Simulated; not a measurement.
# Run report: Li3As, band-structure calculation (part 2 of 2)

Continued. System: Li3As (Fm-3m, 4 atoms in the cell). Method: DFT, dielectric-dependent PBE0 (fraction 1/eps_inf of PBE), plane waves, PAW, no spin polarisation; cutoff 420 eV, 6×6×6 k-mesh, fixed occupations. The structure was built on a prototype by a generator. The geometry comes from this level: r2SCAN.

Geometry of the input (Å; fractional positions):
```
0.0000  3.0539  3.0539
3.0539  0.0000  3.0539
3.0539  3.0539  0.0000
Li 0.2500  0.2500  0.2500
Li 0.7500  0.7500  0.7500
Li 0.5000  0.5000  0.5000
As 0.0000  0.0000  0.0000
```

### Output, continued
```
--- Stress (GPa, compression-positive) ---
        0.076300       0.000000      -0.000000
        0.000000       0.076300       0.000000
        0.000000       0.000000       0.076300
  P = ⅓ Tr σ = 0.0763 GPa (0.763 kbar)
--- Band table (eV; the first three rows and the last of 16) ---
  k-point 0: bands = ["-43.0373", "-41.9719", "-41.9515", "-30.6506", "-30.6506", "-30.6506", "-30.6464", "-30.6464", "-5.6688", "5.1838", "5.1838", "5.1838", "8.2443", "9.5476", "9.5476", "9.5476", "12.1071"]
  k-point 1: bands = ["-43.0369", "-41.9706", "-41.9528", "-30.6505", "-30.6505", "-30.6504", "-30.6464", "-30.6464", "-5.5306", "3.6420", "4.9643", "4.9643", "8.6399", "9.8285", "9.8285", "10.7753", "11.3544"]
  k-point 2: bands = ["-43.0363", "-41.9671", "-41.9567", "-30.6503", "-30.6503", "-30.6501", "-30.6463", "-30.6463", "-5.2115", "1.8443", "4.6485", "4.6485", "8.5921", "9.0686", "9.0686", "12.4699", "12.8606"]
  k-point 15: bands = ["-43.0354", "-41.9639", "-41.9601", "-30.6501", "-30.6500", "-30.6499", "-30.6465", "-30.6462", "-4.7620", "1.9110", "2.5073", "2.6488", "8.1802", "11.0010", "11.1434", "13.5037", "14.0768"]
```

### File bands.tsv
```
# k_distance	band_0	band_1	band_2	band_3	band_4	band_5	band_6	band_7	band_8	band_9	band_10	band_11	band_12	band_13	band_14	band_15	band_16
# fermi_ev = 5.183796
# lock_threshold_ev = 1e-6
# [0, 0, 0] at k_distance = 0.000000
# [0.5, 0, 0.5] at k_distance = 1.028730
# [0.625, 0.25, 0.625] at k_distance = 1.392440
# [0.375, 0.375, 0.75] at k_distance = 2.022406
# [0.5, 0.5, 0.5] at k_distance = 2.652372
# [0.5, 0.25, 0.75] at k_distance = 3.379793
# [-0.067708, 0, 0.067708] at k_distance = 4.483587
# [0, 0.5, 0.5] at k_distance = 5.383853
# levels_relative_to = fermi_ev
# free_energy_ev = -5473.739014
# largest_residual_norms_ev = 2.868e-4 4.441e-4 1.220e-4 1.177e-5 2.224e-4 2.836e-4 2.026e-5 1.861e-5 2.453e-4 3.323e-4 4.169e-4 4.241e-4 4.296e-4 3.557e-4 3.291e-4 7.905e-4 9.945e-4
0.000000	-48.221078	-47.155705	-47.135249	-35.834380	-35.834380	-35.834380	-35.830212	-35.830212	-10.852610	0.000000	0.000000	0.000000	3.060502	4.363828	4.363828	4.363828	6.923273
1.028730	-48.219145	-47.149550	-47.142036	-35.834010	-35.833683	-35.833683	-35.830320	-35.829865	-9.948568	-3.519046	-2.298202	-2.298202	1.745889	4.772700	8.528572	8.528572	10.155951
1.392440	-48.219233	-47.147381	-47.144223	-35.833945	-35.833784	-35.833700	-35.830238	-35.829976	-9.969577	-3.229518	-3.100878	-1.871074	2.633677	6.191547	6.685372	7.306766	8.756590
2.022406	-48.219233	-47.147381	-47.144223	-35.833945	-35.833784	-35.833700	-35.830238	-35.829976	-9.969577	-3.229518	-3.100878	-1.871074	2.633677	6.191547	6.685372	7.306766	8.756590
2.652372	-48.219729	-47.145903	-47.145551	-35.834038	-35.834038	-35.833776	-35.830123	-35.830123	-10.206175	-4.054000	-0.652932	-0.652932	3.370057	3.464844	3.464844	7.942923	10.251522
3.379793	-48.219199	-47.145816	-47.145816	-35.833848	-35.833848	-35.833685	-35.830211	-35.830001	-9.944918	-2.995255	-2.995255	-2.603752	4.030563	4.669578	6.954108	6.954108	9.319619
4.483587	-48.220922	-47.155147	-47.135862	-35.834339	-35.834320	-35.834317	-35.830205	-35.830186	-10.789900	-0.746079	-0.350166	0.009856	3.441227	4.510756	4.703645	4.849597	5.967356
5.383853	-48.219145	-47.149550	-47.142036	-35.834010	-35.833683	-35.833683	-35.830320	-35.829865	-9.948568	-3.519046	-2.298202	-2.298202	1.745889	4.772700	8.528572	8.528572	10.155951
```

### File rho_z.tsv
```
# z_ang	rho[e/angstrom^3]
# format = dft-planar-average/11
# lattice	0.000000000	3.053856631	3.053856631
# lattice	3.053856631	0.000000000	3.053856631
# lattice	3.053856631	3.053856631	0.000000000
# sites	4
# site	3	1.526928316	1.526928316	1.526928316
# site	3	4.580784947	4.580784947	4.580784947
# site	3	3.053856631	3.053856631	3.053856631
# site	33	0.000000000	0.000000000	0.000000000
0.000000	1.130513e0
0.143960	1.044372e0
0.287920	8.327277e-1
0.431881	6.001635e-1
0.575841	4.360672e-1
0.719801	3.675220e-1
0.863761	3.633250e-1
1.007721	3.687951e-1
1.151681	3.430460e-1
1.295642	2.795443e-1
1.439602	2.040627e-1
1.583562	1.556645e-1
1.727522	1.589169e-1
1.871482	2.045481e-1
2.015443	2.566671e-1
2.159403	2.789187e-1
2.303363	2.566671e-1
2.447323	2.045481e-1
2.591283	1.589169e-1
2.735243	1.556645e-1
2.879204	2.040627e-1
3.023164	2.795443e-1
3.167124	3.430460e-1
3.311084	3.687951e-1
3.455044	3.633250e-1
3.599005	3.675220e-1
3.742965	4.360672e-1
3.886925	6.001635e-1
4.030885	8.327277e-1
4.174845	1.044372e0
```

### File v_z.tsv
```
# z_ang	v_es[eV]	v_tot[eV]
# format = dft-planar-average/11
# xc	{"exchange":"pbe","correlation":"pbe","exx":{"coeff":0.11596352736790112,"omega":null}}
# density_cutoff_ev	1680
# datasets	Li=:simpson_from_first_knot:soft:fock	As=:simpson_from_first_knot:soft:fock:shift=0
# lattice	0.000000000	3.053856631	3.053856631
# lattice	3.053856631	0.000000000	3.053856631
# lattice	3.053856631	3.053856631	0.000000000
# sites	4
# site	3	1.526928316	1.526928316	1.526928316
# site	3	4.580784947	4.580784947	4.580784947
# site	3	3.053856631	3.053856631	3.053856631
# site	33	0.000000000	0.000000000	0.000000000
0.000000	4.674332e0	-4.328077e0
0.143960	4.533833e0	-4.430448e0
0.287920	4.074228e0	-4.802867e0
0.431881	3.398081e0	-5.376749e0
0.575841	2.751065e0	-5.897945e0
0.719801	2.341925e0	-6.157217e0
0.863761	2.293787e0	-6.040706e0
1.007721	2.589133e0	-5.517533e0
1.151681	3.075501e0	-4.719229e0
1.295642	3.486612e0	-3.982182e0
1.439602	3.678560e0	-3.501804e0
1.583562	3.741717e0	-3.204257e0
1.727522	3.749103e0	-3.048000e0
1.871482	3.712930e0	-3.033657e0
2.015443	3.620316e0	-3.143517e0
2.159403	3.552822e0	-3.230299e0
2.303363	3.620316e0	-3.143517e0
2.447323	3.712930e0	-3.033657e0
2.591283	3.749103e0	-3.048000e0
2.735243	3.741717e0	-3.204257e0
2.879204	3.678560e0	-3.501804e0
3.023164	3.486612e0	-3.982182e0
3.167124	3.075501e0	-4.719229e0
3.311084	2.589133e0	-5.517533e0
3.455044	2.293787e0	-6.040706e0
3.599005	2.341925e0	-6.157217e0
3.742965	2.751065e0	-5.897945e0
3.886925	3.398081e0	-5.376749e0
4.030885	4.074228e0	-4.802867e0
4.174845	4.533833e0	-4.430448e0
```

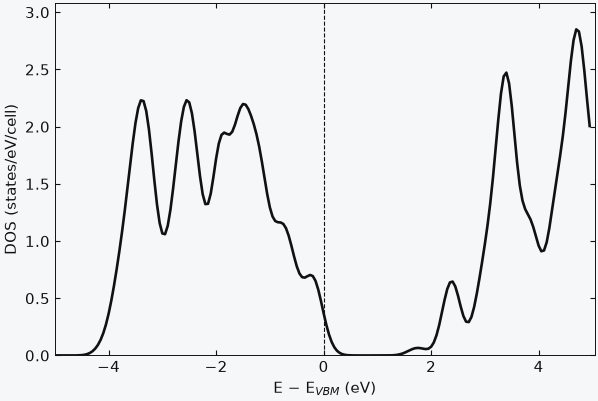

Density of states (the curve is built from the levels of the k mesh with Gaussians 0.4 eV wide, which also blur the band edges), with energies from the valence-band top. There is a gap of 1.75 eV on the k-point mesh. Small ripples come from the finite k-point mesh.

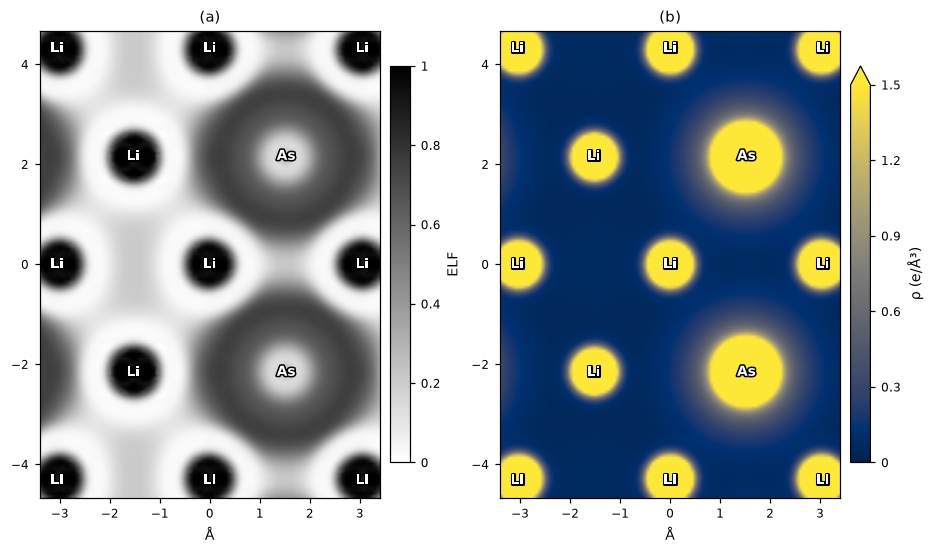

(a) ELF; (b) valence electron density on the (011) plane of the conventional cell. Atoms in the plane: Li and As. Li–Li (2.64 Å): ρ is about 0.05 e/Å³ halfway; the ELF is about 0.10 at the midpoint. Li–As (2.64 Å): the density is about 0.24 e/Å³ at the midpoint; the ELF is about 0.75 at the midpoint. Li–As (3.05 Å): the density is about 0.16 e/Å³ at the midpoint; the ELF is about 0.75 at the midpoint, which marks ionic bonding with no shared pair. Away from the nuclei the density in this plane falls to 0.05 e/Å³ at its lowest. The strong features right at Li lie inside the PAW spheres (semicore, d or f shells) and say nothing about bonding. Core electrons are frozen (PAW), so the fields are smoothed inside the atomic spheres.

Run time: the run behind this (4 atoms in its input) took 96 s on 2 threads of Arm Neoverse V1, with a peak memory of 1.6 GiB. Command: `dft run input.yaml --threads 2 --pin off --max-ram 2211MiB --backend cpu --events-out ev --progress --plain --runs-dir out`. The host was shared, and the program was a development build.
